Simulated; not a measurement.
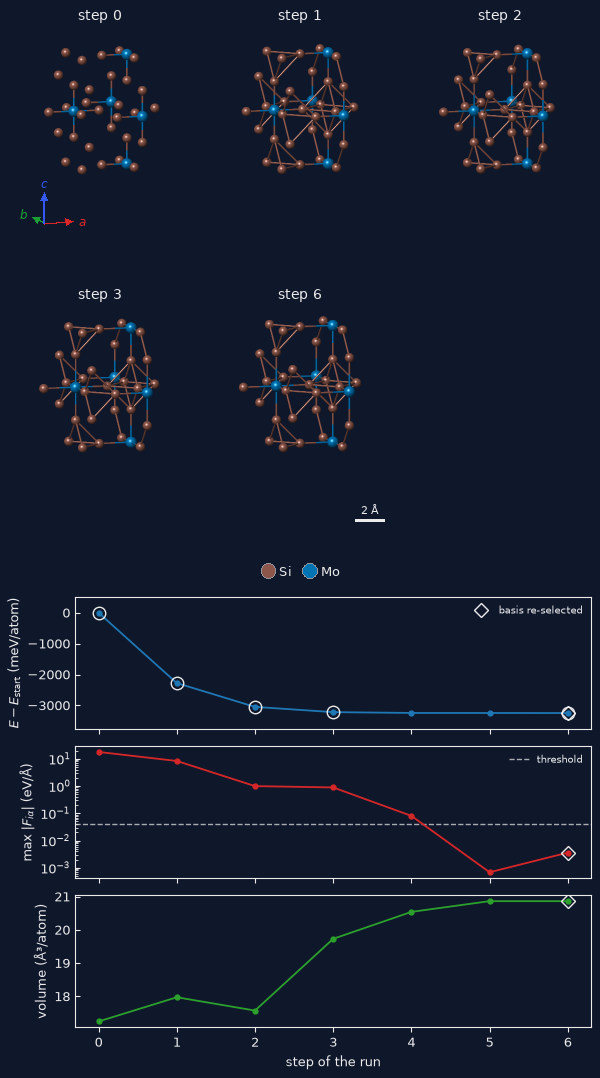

Frames of a relaxation of solid Si₆Mo (a generated structure, set up in Fm-3m) (coarse preliminary run), marked on the history of the run. Style: ball-and-stick. Shown: the atoms within 5.0 Å of the atom that moves most (axes of the conventional cell (4 times the calculation's cell)), slightly off an axis. Lengths and directions refer to the drawn axes.

All numbers below come from DFT PBE, scalar-relativistic, plane waves, PAW.

The input:
```yaml
crystal:
  lattice:
    - [0.0, 3.92264795, 3.92264795]
    - [3.92264795, 0.0, 3.92264795]
    - [3.92264795, 3.92264795, 0.0]
  atoms:
    - { symbol: Si, position: [0.73684332, 0.26315668, 0.26315668] }
    - { symbol: Si, position: [0.26315668, 0.73684332, 0.73684332] }
    - { symbol: Si, position: [0.26315668, 0.73684332, 0.26315668] }
    - { symbol: Si, position: [0.73684332, 0.26315668, 0.73684332] }
    - { symbol: Si, position: [0.26315668, 0.26315668, 0.73684332] }
    - { symbol: Si, position: [0.73684332, 0.73684332, 0.26315668] }
    - { symbol: Mo, position: [0.5, 0.5, 0.5] }
basis:
  ecutwfc: 420
kpoints:
  mp_grid: { grid: [4, 4, 4] }
hamiltonian:
  xc: pbe
scf:
  occupations: { method: gaussian, width: 0.1 }
  lower_state_search: "off"
output:
  forces: true
  stress: true
  eigenvalues: true
relax:
  adjacent_minimum: "off"
  f_tol: 0.04
  max_steps: 70
  cell: { stress_tol: 0.4 }
```

Launched with:
```bash
dft run input.yaml --threads 1 --pin off --max-ram 2048MiB --backend cpu --events-out ev --progress --plain --runs-dir out
```

What happens along the run?

Answer. After 5 accepted moves (6 points after the start) the energy has fallen by 3248 meV per atom. The largest force component goes from 18 to 0.0036 eV/Å. Pressure: 66.15 GPa at the start and −0.06 GPa at the end. The SCF was repeated once at an unchanged geometry on a basis and grid sized afresh for the cell, which shifted the energy by 1.5 meV per atom at most. The largest moves relative to the cell, 0.46 Å, are those of Si1, Si2, Si3, Si4, Si5 and Si6. Si2 goes along +a. Mo stays in place. The volume changes by +21.0 %, with a = b = c 7.845 → 8.360 Å (+6.6 %). Among the contacts that change: Si1–Si3 2.628 → 3.445 Å, Si1–Mo7 1.858 → 2.436 Å, Si1–Si3 (another image) 2.920 → 2.466 Å. The space group stays Fm-3m (No. 225). Cost: 8 s on 1 thread of AMD EPYC 9R14 (Zen 4), on a shared host, peak memory 0.46 GiB. Energy changes below include the shifts from bases selected anew. From step 0 to 1: Si atoms move most (0.20 Å), volume +4.2 %, energy −2278 meV per atom. From step 1 to 2: Si atoms move most (0.20 Å), volume −2.2 %, energy −771 meV per atom. From step 2 to 3: volume +12.3 %, energy −170 meV per atom. From step 3 to 6: Si atoms move most (0.03 Å), volume +5.7 %, energy −29.3 meV per atom.
